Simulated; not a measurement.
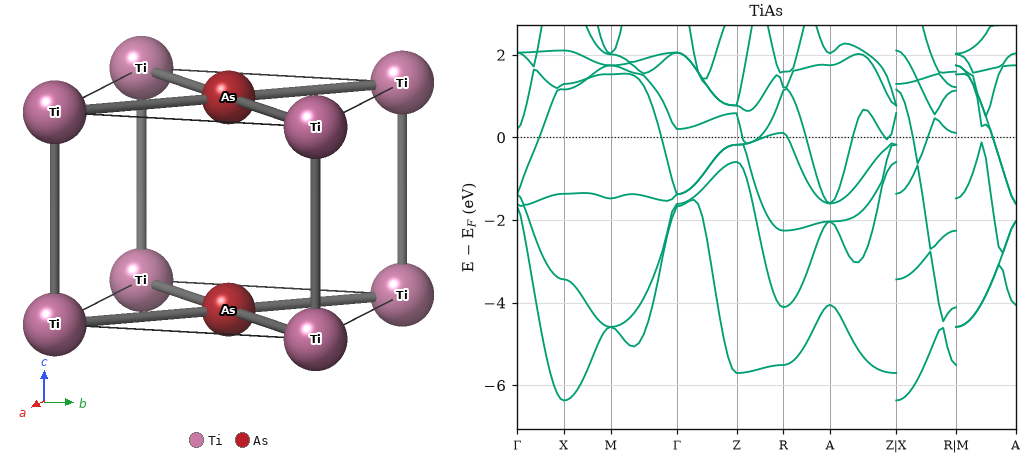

Band structure, beside the structure. Energies are counted from the Fermi level.

System: TiAs, space group P4/mmm (No. 123), 2 atoms in the cell; a = 3.586 Å, c = 2.809 Å (tetragonal axes).

BLYP, built-in PAW, no spin polarisation, no spin-orbit coupling, 8×8×9 k mesh, 420 eV cutoff, Fermi-Dirac smearing of 0.05 eV.

Question: Is there a gap at the Fermi level?

Answer: A metal: bands cross the Fermi level along this path.

Spin-orbit coupling is left out, which matters for As. The PAW data sets were made with another functional. The k mesh is thin for a metal, so its Fermi level is uncertain. The cell is at 11 GPa in this functional. The cell was built by a generator and needn't be a form met in nature. Bands are joined in order of energy, so crossings between the computed points show as kinks or gaps.

Run time: the BLYP band structure behind this (2 atoms in its input) took 2.2 s on 2 threads of Arm Neoverse V2, with a peak memory of 0.37 GiB. The host was shared, so the time is rough. The program was a development build.
